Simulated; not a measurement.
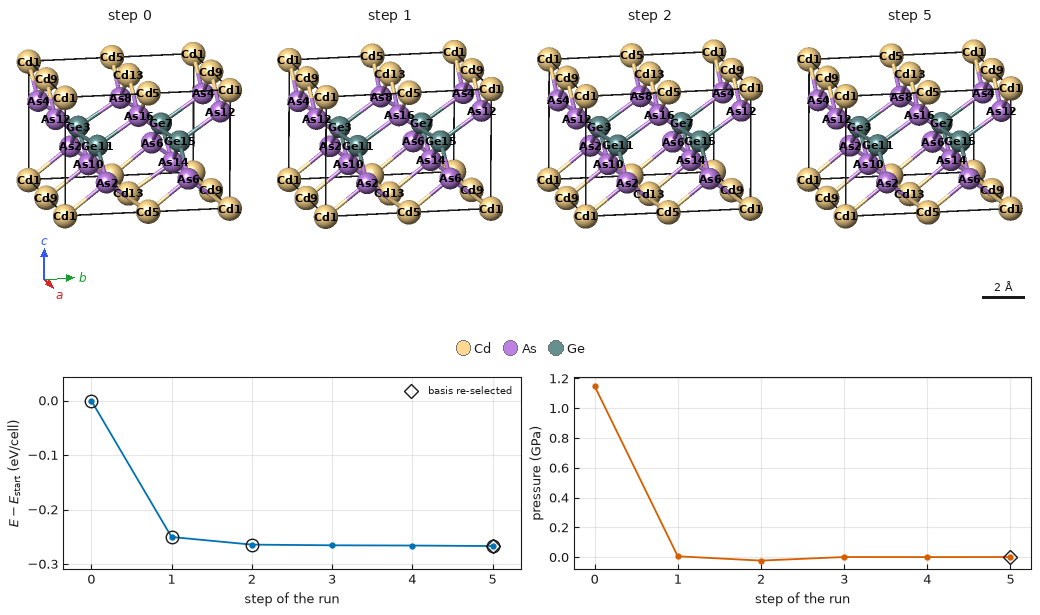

Frames of a relaxation of a crystal of CdGeAs₂ (a generated structure, set up in P1), marked on the history of the run. A ball-and-stick model of the cell of the calculation, seen slightly off an axis.

Case: shaken.

Level of theory: DFT, PBEsol, plane waves, PAW.

The input:
```yaml
crystal:
  lattice:
    - [8.2078433978, -0.0202871724, 0.0300148183]
    - [-0.0202871724, 8.2021820438, -0.0143287931]
    - [0.0222205952, -0.010607904, 5.9067630758]
  atoms:
    - { symbol: Cd, position: [0.0022546317, -0.001838099, -0.0034840051] }
    - { symbol: As, position: [0.0014424158, 0.2504112511, 0.2637007173] }
    - { symbol: Ge, position: [0.2503007783, 0.2443129362, 0.5078266802] }
    - { symbol: As, position: [0.256384194, -0.0004924482, 0.7415087471] }
    - { symbol: Cd, position: [-0.0031044368, 0.5047566999, 0.0006127388] }
    - { symbol: As, position: [-0.0009648702, 0.7473335137, 0.262973504] }
    - { symbol: Ge, position: [0.2505297275, 0.747047037, 0.5030996934] }
    - { symbol: As, position: [0.2521011745, 0.4994782399, 0.7343010281] }
    - { symbol: Cd, position: [0.4884669406, -0.0016612886, -0.0047989306] }
    - { symbol: As, position: [0.5019285349, 0.250677499, 0.2648752578] }
    - { symbol: Ge, position: [0.7470204108, 0.2508170897, 0.4983764475] }
    - { symbol: As, position: [0.7534062368, -0.0042071655, 0.7399967967] }
    - { symbol: Cd, position: [0.4965242542, 0.495846973, 0.0021779928] }
    - { symbol: As, position: [0.5066075713, 0.7622919295, 0.2518731198] }
    - { symbol: Ge, position: [0.751527219, 0.7488302843, 0.5044723138] }
    - { symbol: As, position: [0.7478709876, 0.4999095466, 0.7324424806] }
kpoints:
  mp_grid: { grid: [2, 2, 4] }
hamiltonian:
  xc: pbesol
scf:
  occupations: { method: fermi_dirac, width: 0.05 }
relax:
  f_tol: 0.01
  cell: {}
  max_steps: 120
```

**Describe the path.**

The energy falls by 0.267 eV per cell of the calculation in 4 accepted moves (5 points after the start). The largest force component goes from 1.1 to 0.0016 eV/Å. Pressure: 1.15 GPa at the start and 0.00 GPa at the end. The SCF was repeated once at an unchanged geometry on a basis and grid sized afresh for the cell, which shifted the energy by 1.0 meV per cell of the calculation at most. The atom that moves furthest relative to the cell is As14 (0.14 Å along [−1 −2 2]). By element the largest moves are As 0.14 Å, Cd 0.10 Å, Ge 0.06 Å. The volume changes by +1.5 %, with a 8.208 → 8.217 Å (+0.1 %), b 8.202 → 8.208 Å (+0.1 %), c 5.907 → 5.986 Å (+1.3 %), α 90.2° → 90.0°, β 89.6° → 90.0°, γ 90.3° → 90.0°. Near-neighbour distances that change, for instance: As4–Cd9 2.432 → 2.593 Å, Cd9–As14 2.469 → 2.594 Å, Ge7–As14 2.567 → 2.490 Å, Cd5–As6 2.518 → 2.594 Å. Among the angles between lasting bonds that change: Cd9–As14–Ge15 117.1° → 110.4°, Ge7–As14–Cd13 104.8° → 110.1°, As12–Cd9–As14 106.9° → 111.8°. The space group (tolerance 0.01 Å) goes from P1 (No. 1) to P-4m2 (No. 115). Energy changes below include the shifts from bases selected anew. From step 0 to 1: As14 moves most (0.16 Å), volume +1.5 %, energy −0.250 eV per cell of the calculation. From step 1 to 2: As6 moves most (0.02 Å), energy −14.0 meV per cell of the calculation. From step 2 to 5: Cd9 moves most (0.03 Å), energy −2.6 meV per cell of the calculation.

```tsv
step	E − E(0), meV/atom	largest force component, eV/Å	pressure, GPa	volume, Å³/atom	note
0	0.00	1.0600	1.15	24.853	
1	-15.65	0.1749	0.01	25.238	
2	-16.53	0.0556	-0.02	25.246	
3	-16.61	0.0168	0.00	25.236	
4	-16.63	0.0016	0.00	25.237	
5	-16.69	0.0016	0.00	25.237	same geometry, new basis
```

Limits of the set-up: the k-point mesh may be coarse for a cell with partly filled bands.

Time and hardware: the PBEsol relaxation behind this (16 atoms in its input) needed 2 min on one NVIDIA H100 GPU, with 2 threads of AMD EPYC 7R13 (Zen 3). The host was shared, and the program was a development build.
